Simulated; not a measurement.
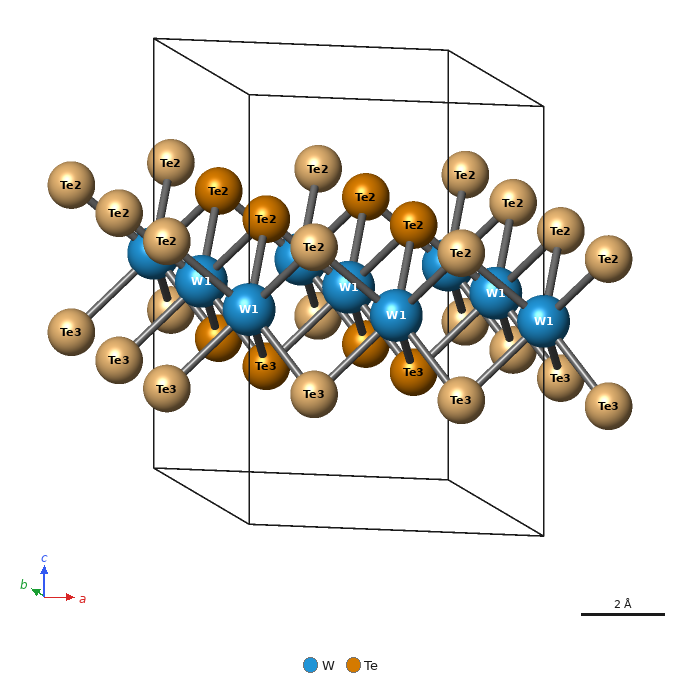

Fig. 1: The starting structure (ball-and-stick view of the 2 × 2 repeat of the cell, with the vacuum cut short, seen slightly off an axis; neighbours outside the cell are drawn fainter; atoms are numbered from 1 in the order of the input). Near neighbours in the crystal (not all of them lie inside the picture): W has 6 Te at 2.79 Å; Te has 3 W at 2.79 Å.

Run report: WTe$_{2}$, geometry relaxation (part 1 of 2)

WTe$_{2}$ (slab, 3 atoms in the cell), computed with DFT, PBE, dispersion d3bj, plane waves, PAW, no spin polarisation.

Some settings of this run were made unusual or wrong on purpose. Figures and captions count atoms from 1; the log counts them from 0 in places.

**Output**
```
The last accepted step is kept in [file] (removed where the run ends without a failure and the disk answers)
Engine: dft, aarch64-unknown-linux-gnu
Pseudopotentials: kind: paw
Pseudopotential: W, paw, valence charge 14, recommended cutoff 420 eV (normal), W.paw
Pseudopotential: Te, paw, valence charge 16, recommended cutoff 420 eV (normal), Te.paw
Functional definition: PBE
  parameter kappa = 0.804
  parameter beta = 0.06672455060314922
  exchange = pbe_x(kappa = kappa, mu = beta*pi^2/3)
  correlation = pbe_c(beta = beta)
Crystal: 3 atoms, lattice volume = 369.305 Å³
Basis set: ecut = 420 eV, 7127 PW (Γ), exchange–correlation on 50×50×432 points (8 copies of the dense FFT grid, shifted against one another)
Bands: 28, of which v1, the nominal top of the filled ones, is band 23 counted from 1 (22 counted from 0)
Symmetry: 12 space group operations
Space group: P-6m2 (ITA 187), of the structure as read, at distance tolerance 7.2e-5 Å
k-points: 19 of 144 (time reversal used)
Non-local potential: W, projectors of the file, l = 0: 3, l = 1: 2, l = 2: 2, l = 3: 1
Non-local potential: Te, projectors of the file, l = 0: 2, l = 1: 2, l = 2: 2, l = 3: 2
PAW form: soft (Blöchl's): semilocal exchange-correlation on the pseudo side does not see the compensation charge
PAW one-centre angular grid: W, 590 points (default); XC on 64 Gauss nodes
PAW one-centre angular grid: Te, 590 points (default); XC on 64 Gauss nodes
Initial density: superposition of atomic densities (neutral atoms: chi_scale 0, normalization atom), corrected by the library's trained network
Initial wavefunctions: pseudopotential atomic-orbital guess
Functional: x = pbe(κ = 0.804, μ = 0.2195149727645171), c = pbe(β = 0.06672455060314922)
SCF iter   1: F=—  HF=-24345.927413 eV  |F-HF|=—  |Δ(HF+E_count)|=         —  Δρ=1.92e-3  dr2=6.10e-3  ethr=1.77e-3  ⟨swp⟩=16.5  Hψ=4085  notcnv=0
preconditioner: auto → Resta (q_TF=auto, 1.928 Å⁻¹)  ε∞=2.3  [insulator: Δε(μ)=0.903 eV  Ē_g=7.168 eV  σ=0.020 eV  W_gap=1.00  n_scr=18 (ndim 8)  ℏωp=8.2 eV  f_vac=0.758  D(μ)=0.00/eV (n_scr^D=0)  ε∞_Penn≈2.3  vacuum switching on, ρ_ref=3.7e-3 e/Å³]
SCF iter   2: F=—  HF=-24345.933452 eV  |F-HF|=—  |Δ(HF+E_count)|=   6.04e-3  Δρ=1.05e-3  dr2=1.89e-3  ethr=1.33e-5  ⟨swp⟩=4.2  Hψ=1526  notcnv=0  defer=19
SCF iter   3: F=—  HF=-24345.936443 eV  |F-HF|=—  |Δ(HF+E_count)|=   2.99e-3  Δρ=3.78e-4  dr2=2.56e-3  ethr=4.11e-6  ⟨swp⟩=3.1  Hψ=949  notcnv=0  defer=19
SCF iter   4: F=—  HF=-24345.936155 eV  |F-HF|=—  |Δ(HF+E_count)|=   2.88e-4  Δρ=1.24e-4  dr2=1.20e-4  ethr=4.11e-6  ⟨swp⟩=2.9  Hψ=806  notcnv=0  defer=19
SCF iter   5: F=—  HF=-24345.936140 eV  |F-HF|=—  |Δ(HF+E_count)|=   1.48e-5  Δρ=4.36e-5  dr2=8.84e-6  ethr=2.61e-7  ⟨swp⟩=3.1  Hψ=853  notcnv=0  defer=19
SCF iter   6: F=—  HF=-24345.936147 eV  |F-HF|=—  |Δ(HF+E_count)|=   7.01e-6  Δρ=1.04e-5  dr2=1.51e-6  ethr=1.92e-8  ⟨swp⟩=3.3  Hψ=1119  notcnv=0  defer=19
SCF iter   7: F=—  HF=-24345.936228 eV  |F-HF|=—  |Δ(HF+E_count)|=   8.03e-5  Δρ=3.09e-6  dr2=4.99e-8  ethr=3.29e-9  ⟨swp⟩=2.9  Hψ=775  notcnv=0  defer=19
SCF iter   8: F=—  HF=-24345.936228 eV  |F-HF|=—  |Δ(HF+E_count)|=   1.01e-7  Δρ=7.48e-7  dr2=3.88e-9  ethr=1.08e-10  ⟨swp⟩=3.1  Hψ=1091  notcnv=0  defer=19
SCF iter   9: F=—  HF=-24345.936228 eV  |F-HF|=—  |Δ(HF+E_count)|=   5.39e-9  Δρ=1.02e-7  dr2=3.45e-11  ethr=8.43e-12  ⟨swp⟩=3.6  Hψ=1044  notcnv=0  defer=19
SCF iter  10: F=—  HF=-24345.936228 eV  |F-HF|=—  |Δ(HF+E_count)|=  8.44e-10  Δρ=2.87e-8  dr2=4.49e-12  ethr=7.51e-14 (applied; sched 1.00e-12)  ⟨swp⟩=3.6  Hψ=1243  notcnv=0  defer=19
SCF iter  11: F=—  HF=-24345.936228 eV  |F-HF|=—  |Δ(HF+E_count)|=  1.20e-10  Δρ=5.40e-9  dr2=9.28e-14  ethr=9.77e-15 (applied; sched 1.00e-12)  ⟨swp⟩=3.5  Hψ=1191  notcnv=0  defer=19
SCF iter  12: F=—  HF=-24345.936228 eV  |F-HF|=—  |Δ(HF+E_count)|=  1.46e-11  Δρ=1.14e-9  dr2=5.13e-15  ethr=2.02e-16 (applied; sched 1.00e-12)  ⟨swp⟩=3.2  Hψ=1185  notcnv=0  defer=19
SCF iter  13: F=—  HF=-24345.936228 eV  |F-HF|=—  |Δ(HF+E_count)|=  2.18e-11  Δρ=4.03e-10  dr2=8.69e-16  ethr=1.12e-17 (applied; sched 1.00e-12)  ⟨swp⟩=3.9  Hψ=1272  notcnv=0  defer=19
SCF iter  14: F=-24345.936228 eV  HF=-24345.936228 eV  |F-HF|=4.00e-11  |Δ(HF+E_count)|=  7.28e-12  Δρ=6.59e-11  dr2=2.35e-17  ethr=1.00e-12  ⟨swp⟩=11.7  Hψ=2434  notcnv=0
SCF 1 converged in 14 iterations: F = -24345.936228 eV  dr2 = 2.35e-17
  greatest PAW one-centre occupation: 1.000 electrons in one spin orbital (limit 2), on the W atom at site 0 (counted from 0), in its partial waves of l = 0
relax step   1: F+E_penalty+E_count = -24345.93622777 eV  Δ(F+E_penalty+E_count) = +0.000e0 eV  max|allowed force component| = 7.231e-1 eV/Å  Δτ_max = 0.0000 Å  (14 SCF iters, accepted)
Initial density: handed on by an earlier stage of this run
Initial wavefunctions: those handed on with the density
iter 1 solved again at ethr=5.20e-4 eV; its pass at ethr=3.10e-3 eV (dr2=2.39e-1 eV) is discarded
SCF iter   1: F=—  HF=-24345.671575 eV  |F-HF|=—  |Δ(HF+E_count)|=         —  Δρ=6.73e-3  dr2=2.43e-1  ethr=5.20e-4  ⟨swp⟩=2.0  Hψ=3004  notcnv=0  defer=16
preconditioner: auto → Resta (q_TF=auto, 1.928 Å⁻¹)  ε∞=2.1  [insulator: Δε(μ)=0.307 eV  Ē_g=7.673 eV  σ=0.020 eV  W_gap=1.00  n_scr=18 (ndim 8)  ℏωp=8.2 eV  f_vac=0.770  D(μ)=0.00/eV (n_scr^D=0)  ε∞_Penn≈2.1  vacuum switching on, ρ_ref=4.3e-3 e/Å³]
SCF iter   2: F=—  HF=-24345.649503 eV  |F-HF|=—  |Δ(HF+E_count)|=   2.21e-2  Δρ=3.95e-3  dr2=1.73e-1  ethr=5.20e-4  ⟨swp⟩=4.1  Hψ=1016  notcnv=0  defer=16
SCF iter   3: F=—  HF=-24345.626315 eV  |F-HF|=—  |Δ(HF+E_count)|=   2.32e-2  Δρ=2.20e-3  dr2=1.65e-2  ethr=3.76e-4  ⟨swp⟩=3.6  Hψ=964  notcnv=0  defer=18
SCF iter   4: F=—  HF=-24345.623556 eV  |F-HF|=—  |Δ(HF+E_count)|=   2.76e-3  Δρ=6.21e-4  dr2=8.41e-4  ethr=3.60e-5  ⟨swp⟩=3.3  Hψ=972  notcnv=0  defer=19
SCF iter   5: F=—  HF=-24345.623509 eV  |F-HF|=—  |Δ(HF+E_count)|=   4.75e-5  Δρ=1.39e-4  dr2=9.95e-5  ethr=1.83e-6  ⟨swp⟩=3.5  Hψ=1071  notcnv=0  defer=19
SCF iter   6: F=—  HF=-24345.623473 eV  |F-HF|=—  |Δ(HF+E_count)|=   3.58e-5  Δρ=2.27e-5  dr2=3.72e-6  ethr=2.16e-7  ⟨swp⟩=3.0  Hψ=895  notcnv=0  defer=19
SCF iter   7: F=—  HF=-24345.623559 eV  |F-HF|=—  |Δ(HF+E_count)|=   8.56e-5  Δρ=3.75e-6  dr2=9.50e-8  ethr=8.09e-9  ⟨swp⟩=3.4  Hψ=945  notcnv=0  defer=19
SCF iter   8: F=—  HF=-24345.623559 eV  |F-HF|=—  |Δ(HF+E_count)|=   9.49e-8  Δρ=8.49e-7  dr2=4.02e-9  ethr=2.07e-10  ⟨swp⟩=3.6  Hψ=1113  notcnv=0  defer=19
SCF iter   9: F=—  HF=-24345.623559 eV  |F-HF|=—  |Δ(HF+E_count)|=   1.18e-9  Δρ=2.33e-7  dr2=3.68e-10  ethr=8.74e-12  ⟨swp⟩=3.7  Hψ=1175  notcnv=0  defer=19
SCF iter  10: F=—  HF=-24345.623559 eV  |F-HF|=—  |Δ(HF+E_count)|=  7.42e-10  Δρ=3.33e-8  dr2=4.04e-12  ethr=8.01e-13 (applied; sched 1.00e-12)  ⟨swp⟩=2.9  Hψ=868  notcnv=0  defer=19
SCF iter  11: F=—  HF=-24345.623559 eV  |F-HF|=—  |Δ(HF+E_count)|=  4.00e-11  Δρ=1.17e-8  dr2=9.26e-13  ethr=8.78e-15 (applied; sched 1.00e-12)  ⟨swp⟩=3.9  Hψ=1314  notcnv=0  defer=19
SCF iter  12: F=—  HF=-24345.623559 eV  |F-HF|=—  |Δ(HF+E_count)|=  2.55e-11  Δρ=2.15e-9  dr2=2.04e-14  ethr=2.01e-15 (applied; sched 1.00e-12)  ⟨swp⟩=3.3  Hψ=1033  notcnv=0  defer=19
SCF iter  13: F=—  HF=-24345.623559 eV  |F-HF|=—  |Δ(HF+E_count)|=  4.37e-11  Δρ=5.52e-10  dr2=1.31e-15  ethr=4.44e-17 (applied; sched 1.00e-12)  ⟨swp⟩=3.4  Hψ=1235  notcnv=0  defer=19
SCF iter  14: F=-24345.623559 eV  HF=-24345.623559 eV  |F-HF|=6.18e-11  |Δ(HF+E_count)|=  3.64e-12  Δρ=1.61e-10  dr2=8.66e-17  ethr=1.00e-12  ⟨swp⟩=15.0  Hψ=2096  notcnv=0
SCF 2 converged in 14 iterations: F = -24345.623559 eV  dr2 = 8.66e-17
  greatest PAW one-centre occupation: 0.999 electrons in one spin orbital (limit 2), on the W atom at site 0 (counted from 0), in its partial waves of l = 0
relax step   2: F+E_penalty+E_count = -24345.62355880 eV  Δ(F+E_penalty+E_count) = +3.127e-1 eV  max|allowed force component| = 2.575e0 eV/Å  Δτ_max = 0.1999 Å  (14 SCF iters, rejected (line search))
iter 1 solved again at ethr=3.33e-4 eV; its pass at ethr=3.10e-3 eV (dr2=1.53e-1 eV) is discarded
SCF iter   1: F=—  HF=-24346.002214 eV  |F-HF|=—  |Δ(HF+E_count)|=         —  Δρ=5.32e-3  dr2=1.52e-1  ethr=3.33e-4  ⟨swp⟩=2.0  Hψ=2737  notcnv=0  defer=16
preconditioner: auto → Resta (q_TF=auto, 1.928 Å⁻¹)  ε∞=2.2  [insulator: Δε(μ)=0.874 eV  Ē_g=7.359 eV  σ=0.020 eV  W_gap=1.00  n_scr=18 (ndim 8)  ℏωp=8.2 eV  f_vac=0.756  D(μ)=0.00/eV (n_scr^D=0)  ε∞_Penn≈2.2  vacuum switching on, ρ_ref=3.9e-3 e/Å³]
SCF iter   2: F=—  HF=-24345.993424 eV  |F-HF|=—  |Δ(HF+E_count)|=   8.79e-3  Δρ=3.41e-3  dr2=1.49e-1  ethr=3.30e-4  ⟨swp⟩=4.2  Hψ=1029  notcnv=0  defer=16
SCF iter   3: F=—  HF=-24345.976619 eV  |F-HF|=—  |Δ(HF+E_count)|=   1.68e-2  Δρ=1.90e-3  dr2=1.50e-2  ethr=3.24e-4  ⟨swp⟩=3.1  Hψ=894  notcnv=0  defer=16
SCF iter   4: F=—  HF=-24345.974532 eV  |F-HF|=—  |Δ(HF+E_count)|=   2.09e-3  Δρ=6.00e-4  dr2=7.92e-4  ethr=3.26e-5  ⟨swp⟩=3.2  Hψ=938  notcnv=0  defer=19
SCF iter   5: F=—  HF=-24345.974499 eV  |F-HF|=—  |Δ(HF+E_count)|=   3.31e-5  Δρ=1.33e-4  dr2=1.00e-4  ethr=1.72e-6  ⟨swp⟩=3.1  Hψ=880  notcnv=0  defer=19
SCF iter   6: F=—  HF=-24345.974495 eV  |F-HF|=—  |Δ(HF+E_count)|=   3.14e-6  Δρ=1.94e-5  dr2=4.14e-6  ethr=2.18e-7  ⟨swp⟩=3.1  Hψ=883  notcnv=0  defer=19
SCF iter   7: F=—  HF=-24345.974548 eV  |F-HF|=—  |Δ(HF+E_count)|=   5.21e-5  Δρ=4.89e-6  dr2=1.11e-7  ethr=8.99e-9  ⟨swp⟩=3.6  Hψ=990  notcnv=0  defer=19
SCF iter   8: F=—  HF=-24345.974548 eV  |F-HF|=—  |Δ(HF+E_count)|=   8.46e-8  Δρ=1.01e-6  dr2=8.34e-9  ethr=2.41e-10  ⟨swp⟩=3.8  Hψ=1207  notcnv=0  defer=19
SCF iter   9: F=—  HF=-24345.974548 eV  |F-HF|=—  |Δ(HF+E_count)|=   9.79e-9  Δρ=2.03e-7  dr2=2.10e-10  ethr=1.81e-11  ⟨swp⟩=3.7  Hψ=1103  notcnv=0  defer=19
SCF iter  10: F=—  HF=-24345.974548 eV  |F-HF|=—  |Δ(HF+E_count)|=   1.30e-9  Δρ=5.10e-8  dr2=1.41e-11  ethr=4.57e-13 (applied; sched 1.00e-12)  ⟨swp⟩=3.3  Hψ=1163  notcnv=0  defer=19
SCF iter  11: F=—  HF=-24345.974548 eV  |F-HF|=—  |Δ(HF+E_count)|=  9.46e-11  Δρ=8.47e-9  dr2=2.60e-13  ethr=3.07e-14 (applied; sched 1.00e-12)  ⟨swp⟩=3.4  Hψ=1166  notcnv=0  defer=19
SCF iter  12: F=—  HF=-24345.974548 eV  |F-HF|=—  |Δ(HF+E_count)|=  2.55e-11  Δρ=3.90e-9  dr2=8.12e-14  ethr=5.66e-16 (applied; sched 1.00e-12)  ⟨swp⟩=3.8  Hψ=1233  notcnv=0  defer=19
SCF iter  13: F=—  HF=-24345.974548 eV  |F-HF|=—  |Δ(HF+E_count)|=  1.82e-11  Δρ=1.08e-9  dr2=8.71e-15  ethr=1.76e-16 (applied; sched 1.00e-12)  ⟨swp⟩=3.1  Hψ=1137  notcnv=0  defer=19
SCF iter  14: F=—  HF=-24345.974548 eV  |F-HF|=—  |Δ(HF+E_count)|=  7.28e-12  Δρ=1.84e-10  dr2=4.10e-16  ethr=1.89e-17 (applied; sched 1.00e-12)  ⟨swp⟩=3.3  Hψ=1154  notcnv=0  defer=19
iter 15 did not close the SCF: its close was put off until two iterations running show no level that it waits for move by more than its bar (scf_convergence_deferred on its scf_iter line)
SCF iter  15: F=-24345.974548 eV  HF=-24345.974548 eV  |F-HF|=2.18e-11  |Δ(HF+E_count)|=  2.55e-11  Δρ=7.08e-11  dr2=6.10e-17  ethr=1.00e-12  ⟨swp⟩=13.7  Hψ=1999  notcnv=0
iter 16 did not close the SCF: its close was put off until two iterations running show no level that it waits for move by more than its bar (scf_convergence_deferred on its scf_iter line)
SCF iter  16: F=-24345.974548 eV  HF=-24345.974548 eV  |F-HF|=1.82e-11  |Δ(HF+E_count)|=  1.46e-11  Δρ=3.17e-11  dr2=1.10e-17  ethr=1.00e-12  ⟨swp⟩=2.0  Hψ=1752  notcnv=0
SCF iter  17: F=-24345.974548 eV  HF=-24345.974548 eV  |F-HF|=3.27e-11  |Δ(HF+E_count)|=  3.27e-11  Δρ=5.64e-12  dr2=2.81e-19  ethr=1.00e-12  ⟨swp⟩=1.9  Hψ=1667  notcnv=0
SCF 3 converged in 17 iterations: F = -24345.974548 eV  dr2 = 2.81e-19
relax step   3: F+E_penalty+E_count = -24345.97454768 eV  Δ(F+E_penalty+E_count) = -3.832e-2 eV  max|allowed force component| = 1.462e-1 eV/Å  Δτ_max = 0.0435 Å  (17 SCF iters, accepted)
```

Run time: the run behind this (3 atoms in its input) needed 2 min on one thread of Arm Neoverse V2, with a peak memory of 0.55 GiB. Command: `dft run input.yaml --threads 1 --pin off --max-ram 2560MiB --backend cpu --events-out ev --progress --plain --runs-dir out`. The host was shared, so the time is rough. The program was a development build.
